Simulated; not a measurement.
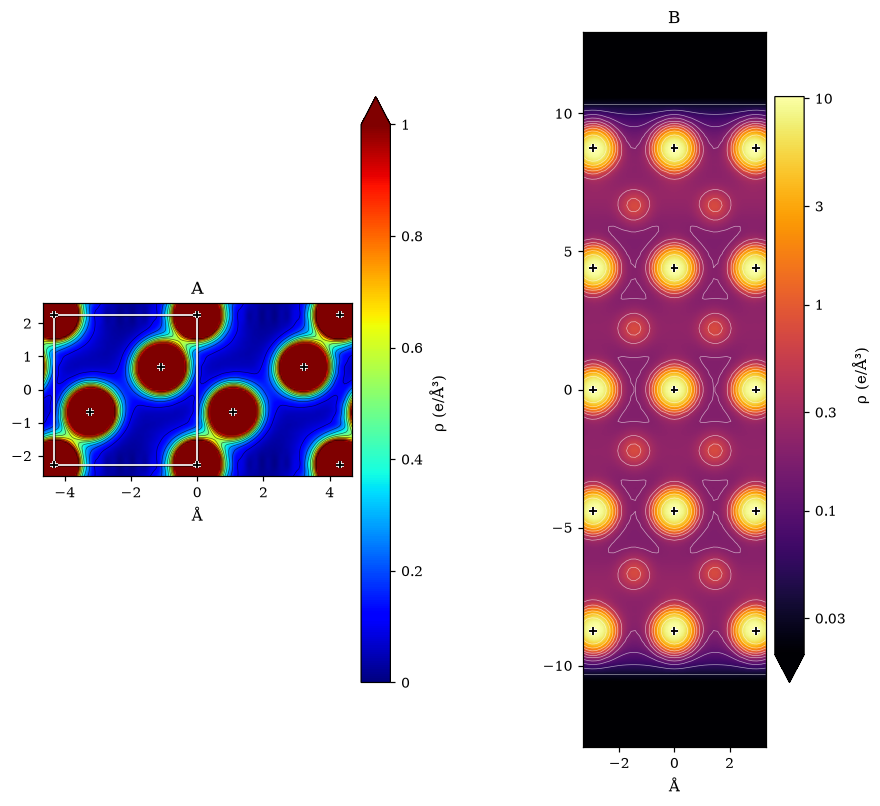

The valence electron density of 2 systems, each on a plane through atoms (crosses mark nuclei in the plane).

These are results of DFT LDA, scalar-relativistic, plane waves, PAW, not measurements.

System 1: ZnF2, the (001) plane of the conventional cell. Space group Pnnm; a generated structure, not necessarily the stable one; computed pressure about 15 GPa in this cell.

```
CELL_PARAMETERS angstrom
4.31666 0.00000 0.00000
0.00000 4.52789 0.00000
0.00000 0.00000 3.00170
ATOMIC_POSITIONS crystal
Zn 0.00000 0.00000 0.00000
Zn 0.50000 0.50000 0.50000
F 0.25178 0.35126 0.00000
F 0.74822 0.64874 0.00000
F 0.75178 0.14874 0.50000
F 0.24822 0.85126 0.50000
```

System 2: Ti (slab), the (010) plane of the calculation cell, a cut from vacuum to vacuum. Computed without spin polarisation.

```xyz
9
Lattice="2.9510 0.0000 0.0000 -1.4755 2.5556 0.0000 0.0000 0.0000 32.7360" Properties=species:S:1:pos:R:3 pbc="T T T"
Ti    0.0000    0.0000    7.6272
Ti    0.0000    1.7038    9.6882
Ti    0.0000    0.0000   11.9611
Ti    0.0000    1.7038   14.1550
Ti    0.0000    0.0000   16.3680
Ti    0.0000    1.7038   18.5810
Ti    0.0000    0.0000   20.7749
Ti    0.0000    1.7038   23.0478
Ti    0.0000    0.0000   25.1088
```

Which map belongs to which system?

Panel A is system 1, ZnF2: the plane holds Zn and F. Zn–F (1.93 Å): the density is about 0.59 e/Å³ at the midpoint. Panel B is system 2, Ti: the plane holds Ti.

Wall times: LDA cell relaxation (6 atoms), 35 s on 3 threads; LDA relaxation (9 atoms), 1.8 min on 4 threads. They ran on Arm Neoverse V2. Launch command of the longer: `dft run input.yaml --threads 4 --pin off --max-ram 16384MiB --backend cpu --events-out ev --progress --plain --runs-dir out`. Each time covers all that its run computed. The hosts were shared, and the program was a development build.
